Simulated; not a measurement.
Os

Input

```
crystal:
  lattice:
    - [0.0, 2.7592098175, 2.7592098175]
    - [2.7592098175, 0.0, 2.7592098175]
    - [2.7592098175, 2.7592098175, 0.0]
  atoms:
    - { symbol: Os, position: [0.125, 0.125, 0.125] }
    - { symbol: Os, position: [0.875, 0.875, 0.875] }
hamiltonian:
  xc: r2scan
  pseudopotentials:
    kind: paw
    paw:
      Os: "pseudopotentials/Os.paw"
basis:
  ecutwfc: 500
  fft_grid_basis: typed
kpoints:
  mp_grid: { grid: [5, 5, 5], shift: [0, 0, 0] }
magnetization:
  spin_polarized: false
scf:
  occupations: { method: fermi_dirac, width: 0.1 }
output:
  write_density: true
  write_potential: true
  elf: true
  volumetric_format: npy
```

Command:

```sh
dft run input.yaml --threads 4 --pin off --max-ram 8192MiB --backend cpu --events-out ev --progress --plain --runs-dir out
```

Below, planes, directions and counts refer to the conventional cell (a = 5.52 Å, b = 5.52 Å, c = 5.52 Å, α = 90.00°, β = 90.00°, γ = 90.00°).

Space group Fd-3m; set up as Os, diamond; a generated structure, not necessarily the stable one; computed without spin polarisation.

These are results of DFT, r2SCAN, plane waves (500 eV) with PAW, scalar-relativistic, not measurements.

> What can the converged valence pseudo-density and electron localisation function tell about the bonding?

Os–Os (2.39 Å): ρ is about 0.88 e/Å³ halfway; the ELF is about 0.50 at the midpoint.

> Does the calculation give a band gap?

It has no gap at the Fermi level at this level of theory.

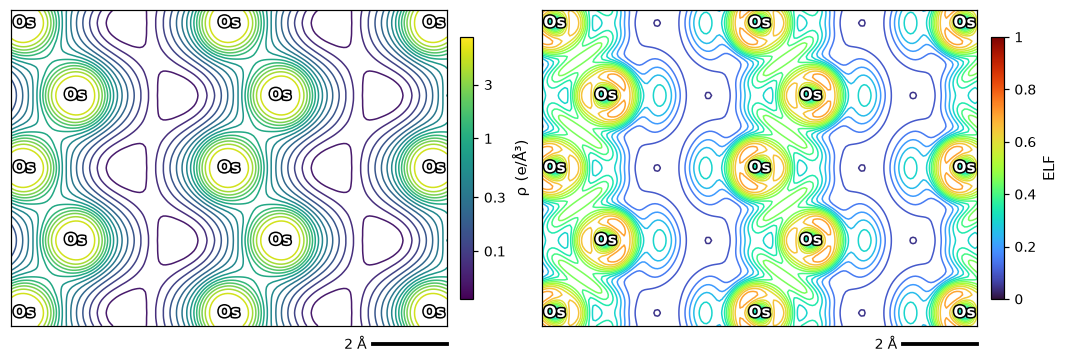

Computed valence pseudo-density and electron localisation function on the (011) plane of the conventional cell, in this order. 

In a PAW calculation such maps are meaningful between the atoms, not at the nuclei.

Time and hardware: the run behind this (2 atoms in its input) took 0.57 s on 4 threads of Arm Neoverse V2, with a peak memory of 0.36 GiB. The host was shared with other jobs. The program was a development build.
